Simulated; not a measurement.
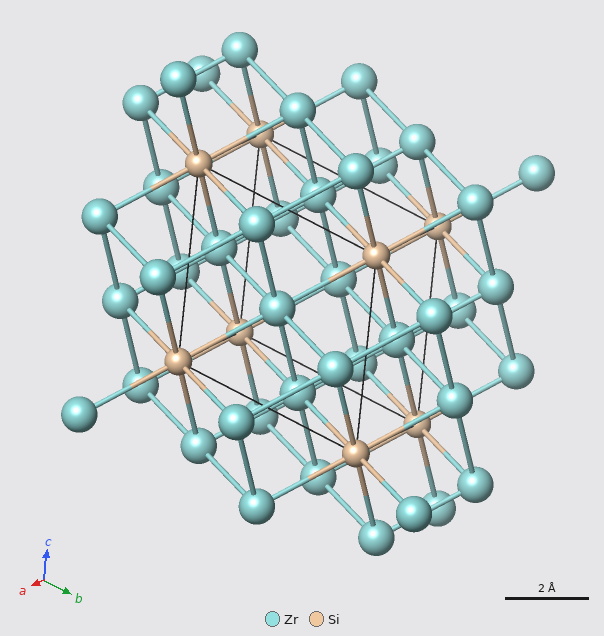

Drawn in the ball-and-stick manner and seen slightly off an axis. Thin lines show the simulation cell, with boundary atoms drawn in all their periodic places. Outside the box, the atoms bonded to those within are drawn.

```yaml
crystal:
  lattice:
    - [-2.82333, 2.82333, 2.82333]
    - [2.82333, -2.82333, 2.82333]
    - [2.82333, 2.82333, -2.82333]
  atoms:
    - { symbol: Zr, position: [0.00000, 0.50000, 0.50000] }
    - { symbol: Zr, position: [0.50000, 0.00000, 0.50000] }
    - { symbol: Zr, position: [0.50000, 0.50000, 0.00000] }
    - { symbol: Si, position: [0.00000, 0.00000, 0.00000] }
```

Electronic-structure method: DFT PBE, scalar-relativistic, plane waves, PAW. Parameters: a basis cut at 420 eV, a 12×12×12 sampling of the Brillouin zone, Gaussian smearing of 0.1 eV, no spin polarisation.

What charge does Bader's analysis assign to each element?

Answer. Zr +0.48 e; Si -1.44 e.

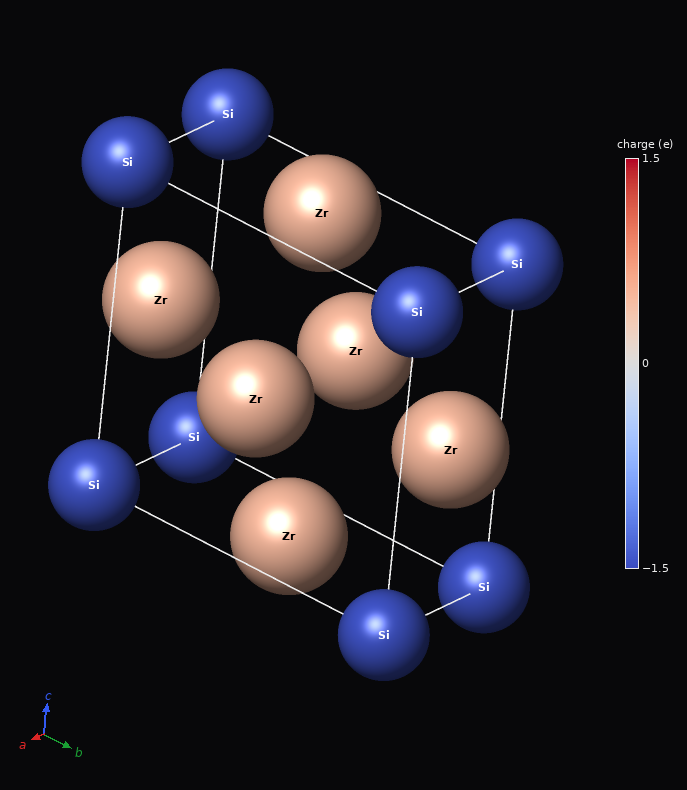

The atoms coloured by those charges.

Origin of the cell: a random cell made by a generator, so it need not be a real form of the compound. Earlier steps of the study, as a rule a relaxation of our own, may have changed the cell and positions, so they can lie some per cent off the listed ones. The program was used for an electronic-structure calculation on it.

The PBE single point behind this (4 atoms in its input) took 2.2 min of wall time on one thread of Intel Xeon at 2.5 GHz (Skylake/Cascade Lake), with a peak memory of 0.51 GiB. The command was `dft run input.yaml --threads 1 --pin off --max-ram 2560MiB --backend cpu --events-out ev --progress --plain --runs-dir out`. The host was shared with other jobs. The program was a development build.
